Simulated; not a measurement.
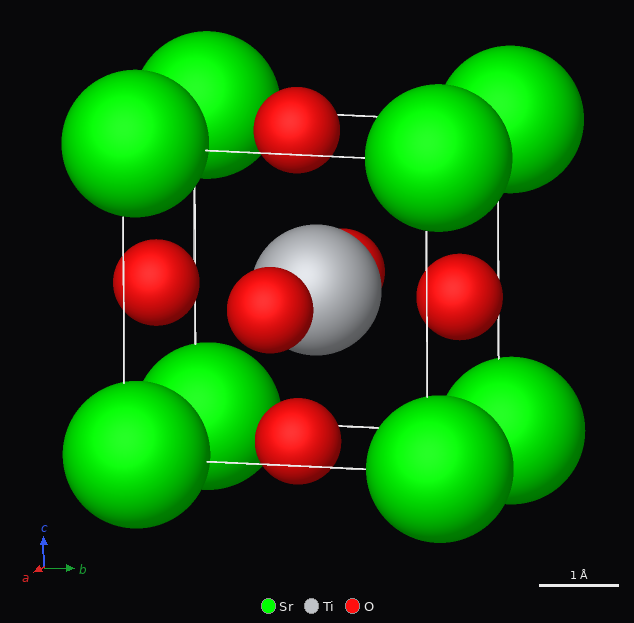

The image is a spheres-only drawing of a crystal, viewed slightly off an axis. The lines enclose the simulation cell; boundary atoms appear with their images.

```
CELL_PARAMETERS angstrom
3.94109 -0.00013 0.03323
-0.00013 3.94639 -0.03410
0.03338 -0.03425 3.97994
ATOMIC_POSITIONS crystal
Sr 0.98072 0.03595 0.00873
Ti 0.47973 0.51189 0.49808
O 0.50700 0.45674 0.01268
O 0.50832 0.99172 0.50150
O 0.04989 0.49469 0.50304
```

Calculation details: DFT, PAW plane waves, PBE; cutoff 420 eV, the zone sampled with 5×5×5 points, Fermi-Dirac smearing of 0.041 eV, no spin polarisation.

Q: Give the Bader charge of each element.

A: Sr +1.59 e; Ti +2.20 e; O -1.30 to -1.20 e. The transfer is large, as in an ionic solid.

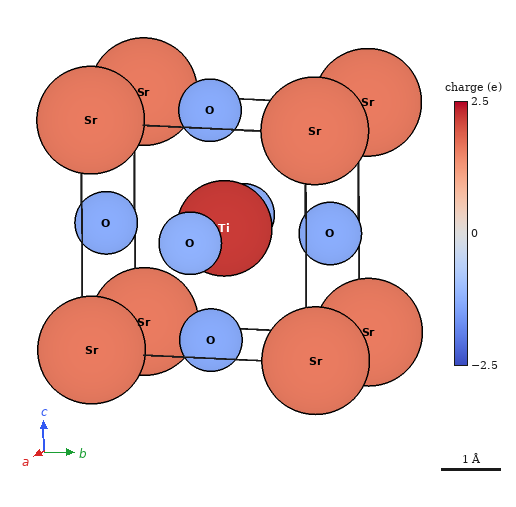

The atoms coloured by those charges.

Note that this is a generated cell, made by substituting some atoms of a known structure, with the atoms shaken, and that it hasn't been relaxed. It went into a calculation with the program.

At this level of theory the cell isn't at rest (compressed, at 6 GPa and force components up to 3.6 eV/Å), so its distances can differ from those at equilibrium, the more so the softer the solid.

Timing: the run behind this (5 atoms in its input) took 57 s of wall time on one thread of Arm Neoverse V2. Launch command: `dft run input.yaml --threads 1 --pin off --max-ram 2560MiB --backend cpu --events-out ev --progress --plain --runs-dir out`. The host was shared, so the time is rough. The program was a development build.
